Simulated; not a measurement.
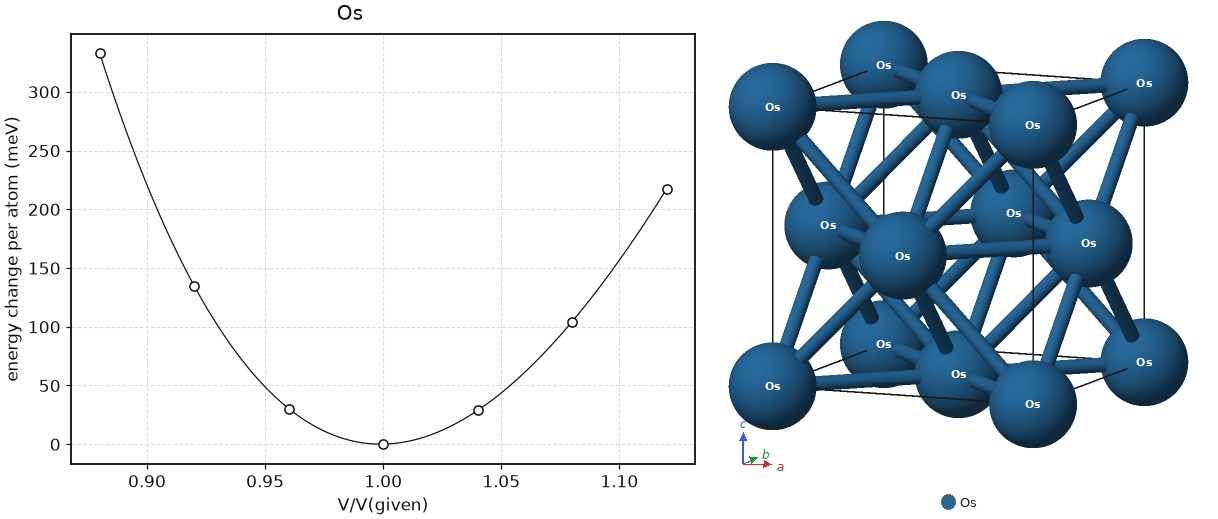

The figure shows the energy change per atom against V/V(given) for Os, space group Fm-3m (No. 225). The conventional cell is drawn beside the plot.

Cell as given: a = 2.711 Å, b = 2.711 Å, c = 2.711 Å, α = 60.00°, β = 60.00°, γ = 60.00°; 1 atom.

Computed with an electronic-structure code: plane-wave DFT, scalar-relativistic PAW made under PBE with cores redone for the functional, no dispersion; the given relaxed cell is scaled uniformly, energy at zero smearing counts from the unscaled cell, pressure at the given Fermi-Dirac smearing is positive in compression. Level: r2SCAN, no spin polarisation.

| setting | value |
| --- | --- |
| wave cutoff | 500 eV |
| smearing width | 0.1 eV |
| k mesh | 16×16×16 |

V(given) is 14.08 Å³/atom.

This calculation gives: equilibrium volume 14.07 Å³/atom and bulk modulus 419 GPa.

Now the level changes from r2SCAN to PBE, each curve being scaled from that level's own relaxed cell. The second calculation uses wave cutoff 420 eV. Predict the effect.

The equilibrium volume rises from 14.07 to 14.33 Å³/atom (+1.8 %) and the bulk modulus falls from 419 to 390 GPa (−6.9 %).

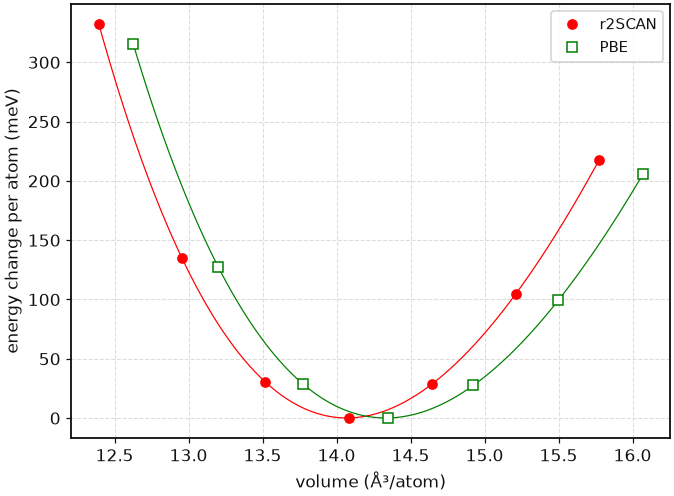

The two results together.

V0 and the bulk modulus come from third-order Birch–Murnaghan fits.

Wall times: PBE equation of state (7 runs), 2.2 to 3.5 s each; r2SCAN equation of state (7 runs), 4.1 to 9.4 s each. They ran on one thread of Intel Xeon Platinum 8259CL (Skylake/Cascade Lake). This isn't a like-for-like benchmark. The hosts were shared, so the times are rough. The program was a development build.
